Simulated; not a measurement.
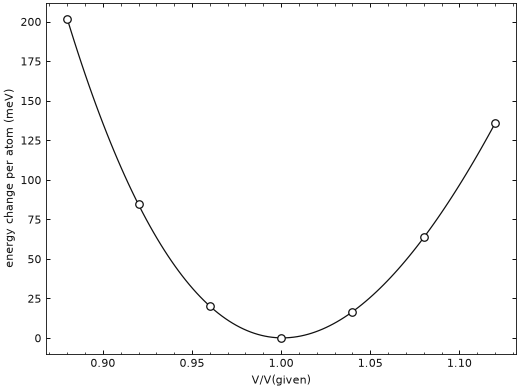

The picture above shows the energy change per atom against V/V(given) for Ta, space group P6_3/mmc (No. 194).

Cell as given: a = 2.863 Å, b = 2.863 Å, c = 5.103 Å, α = 90.00°, β = 90.00°, γ = 120.00°; 2 atoms.

Method: plane-wave DFT, scalar-relativistic PAW made under PBE with cores redone for the functional, no dispersion; the given relaxed cell is scaled uniformly, energy at zero smearing counts from the unscaled cell, pressure at the given Fermi-Dirac smearing is positive in compression. Level: PBEsol, no spin polarisation.

- wave cutoff: 420 eV
- smearing width: 0.1 eV
- k mesh: 14×14×7

V(given) is 18.12 Å³/atom.

This calculation gives: equilibrium volume 18.13 Å³/atom and bulk modulus 201 GPa.

Now the level changes from PBEsol to revPBE, each curve being scaled from that level's own relaxed cell. What happens?

The equilibrium volume rises from 18.13 to 18.98 Å³/atom (+4.7 %) and the bulk modulus falls from 201 to 184 GPa (−8.5 %).

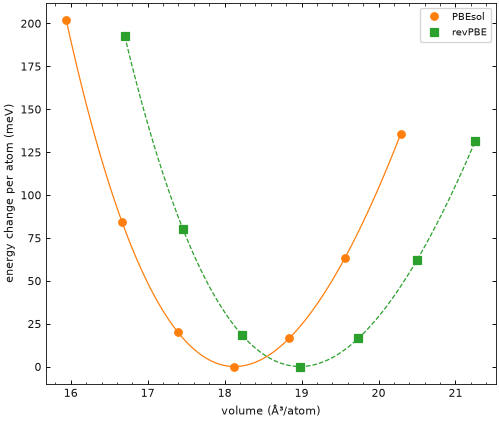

The two results together.

V0 and the bulk modulus come from third-order Birch–Murnaghan fits.

Wall time of the runs with 2 atoms in the input: revPBE equation of state (7 runs), 0.84 to 1.1 s each; PBEsol equation of state (7 runs), 1.5 to 2.2 s each. They ran on 2 threads (processor not recorded). The times give a sense of scale, and aren't a controlled comparison. The program was a development build.
